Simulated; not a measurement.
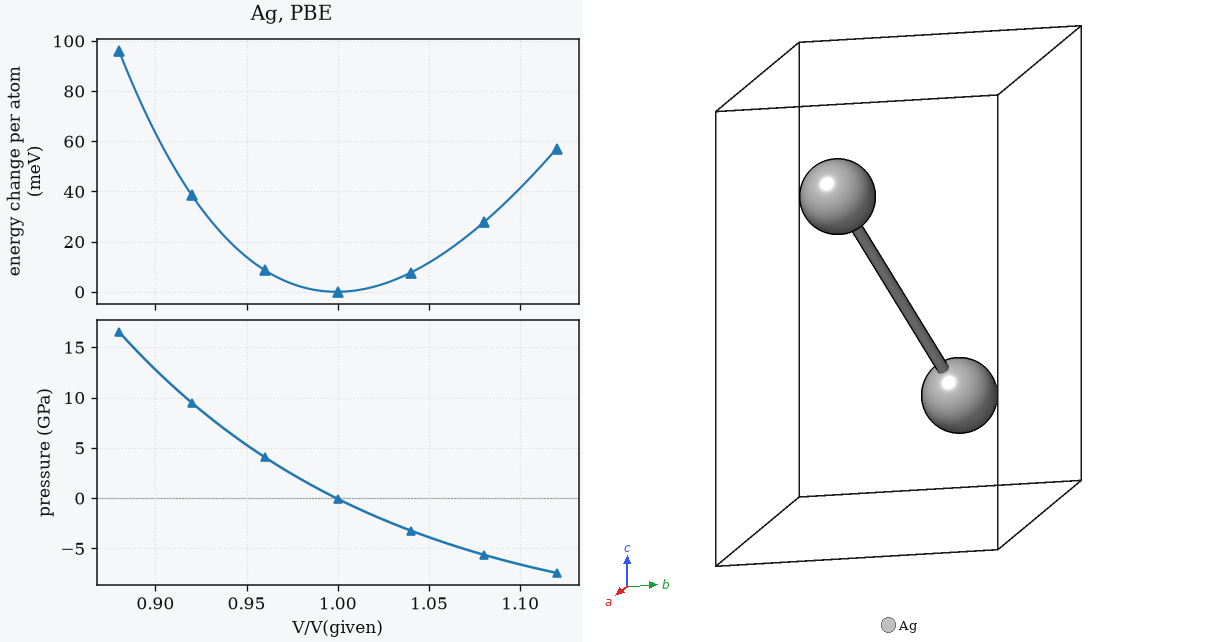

Plotted: energy change per atom and pressure against V/V(given) for Ag, space group P6_3/mmc (No. 194). The conventional cell is drawn beside the plot.

Cell as given: a = 2.945 Å, b = 2.945 Å, c = 4.769 Å, α = 90.00°, β = 90.00°, γ = 120.00°; 2 atoms.

Method: plane-wave DFT, scalar-relativistic PAW made under PBE with cores redone for the functional, no dispersion; the given relaxed cell is scaled uniformly, energy at zero smearing counts from the unscaled cell, pressure at the given Fermi-Dirac smearing is positive in compression. Level: PBE, no spin polarisation.

```tsv
setting	value
wave cutoff	420 eV
smearing width	0.1 eV
k mesh	14×14×8
```

V(given) is 17.91 Å³/atom.

Question: How stiff is the solid, and where is its volume at rest?

Answer: A third-order Birch–Murnaghan fit gives V0 = 17.90 Å³/atom, B0 = 90.6 GPa and B′ = 5.7.

Question: How does the pressure vary with V/V(given)?

Answer: It falls from 16.54 GPa at V/V(given) 0.88 to −7.43 GPa at 1.12, and changes sign near 1.00.

The computed values:

| V/V(given) | energy change per atom (meV) | pressure (GPa) |
| --- | --- | --- |
| 0.88 | 96.13 | 16.54 |
| 0.92 | 38.49 | 9.48 |
| 0.96 | 8.61 | 4.07 |
| 1.00 | 0.00 | −0.07 |
| 1.04 | 7.66 | −3.22 |
| 1.08 | 27.69 | −5.62 |
| 1.12 | 57.08 | −7.43 |

Time and hardware: 7 timed runs behind this (PBE equation of state; inputs of 2 atoms) took 5.2 to 9.2 s of wall time each (median 6.4 s), on one thread of Intel Xeon Platinum 8259CL (Skylake/Cascade Lake). Launch command: `dft run input.yaml --threads 1 --pin off --max-ram 3584MiB --backend cpu --events-out ev --progress --plain --runs-dir out`. The hosts were shared with other jobs. The program was a development build.
